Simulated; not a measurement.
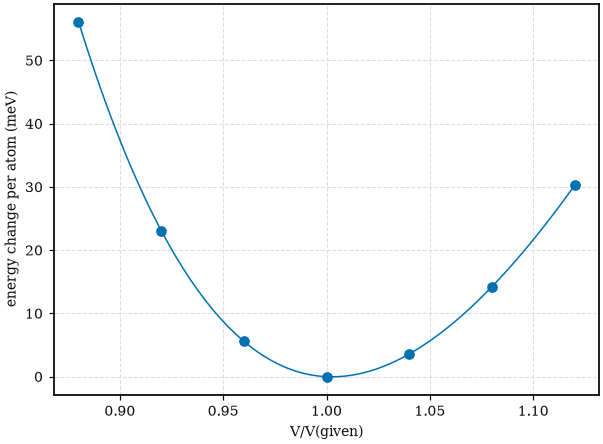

Plotted: energy change per atom against V/V(given).

Calculation: plane-wave DFT, scalar-relativistic PAW made under PBE with cores redone for the functional, no dispersion; the given relaxed cell is scaled uniformly, energy at zero smearing counts from the unscaled cell, pressure at the given Fermi-Dirac smearing is positive in compression. Level: PBE, no spin polarisation.

Question: For which of these solids was it computed?
A. Ca, Fd-3m (No. 227), 78.9 Å³/atom
B. As, P6/mmm (No. 191), 19.2 Å³/atom
C. Ag, Fd-3m (No. 227), 30.0 Å³/atom

Answer: C, Ag: energy change per atom from 0.00 meV to 56.15 meV, V0 30.07 Å³/atom, B0 30 GPa. The others give: Ca, energy change per atom from 0.00 meV to 21.44 meV, V0 80.13 Å³/atom, B0 4.11 GPa; As, energy change per atom from 0.00 meV to 89.07 meV, V0 19.22 Å³/atom, B0 81.3 GPa.

Timing: 21 timed runs behind this (PBE equation of state; inputs of 2 to 3 atoms) needed 6.6 to 15 s of wall time each (median 11 s), on one thread (processor not recorded). The program was a development build.
